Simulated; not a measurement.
```
CELL_PARAMETERS angstrom
5.38173 2.69087 2.69087
2.69087 5.38173 2.69087
2.69087 2.69087 5.38173
ATOMIC_POSITIONS crystal
Ni 0.00000 0.00000 0.00000
Ni 0.50000 0.50000 0.50000
Sb 0.25000 0.25000 0.25000
Sb 0.75000 0.75000 0.75000
```

Space group Fm-3m; built by placing these elements on a known structure type; not relaxed (largest force 0.5 eV/Å); computed pressure about 4 GPa in this cell; not the lowest SCF solution found, which lies 20 meV/atom lower; Hubbard U of 6.67 eV on Ni d only; site moments Ni: +0.9 μB and −0.9 μB in one cell of 4 atoms (antiferromagnetic in this solution, which needn't be the ground state, with some nearest magnetic neighbours parallel and some opposed); spin-polarised.

Computed with DFT, PAW plane waves, PBE+U.

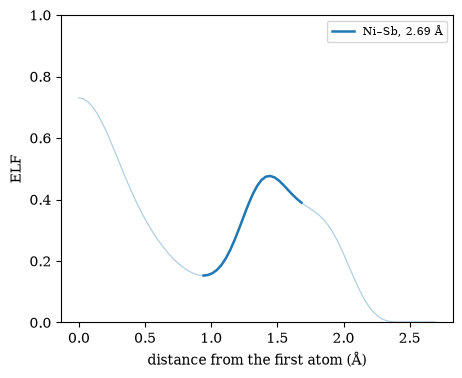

NiSb. ELF along straight lines between neighbouring atoms. Thin, pale parts lie inside the atomic spheres.

Core electrons are frozen (PAW), and the valence fields are smoothed inside the atomic spheres.

What can be read from the curves?

Answer. Ni–Sb (2.69 Å): the ELF is about 0.45 at the midpoint.

Timing: the run behind this (4 atoms in its input) took 2.5 min of wall time on one thread (processor not recorded). The program was a development build.
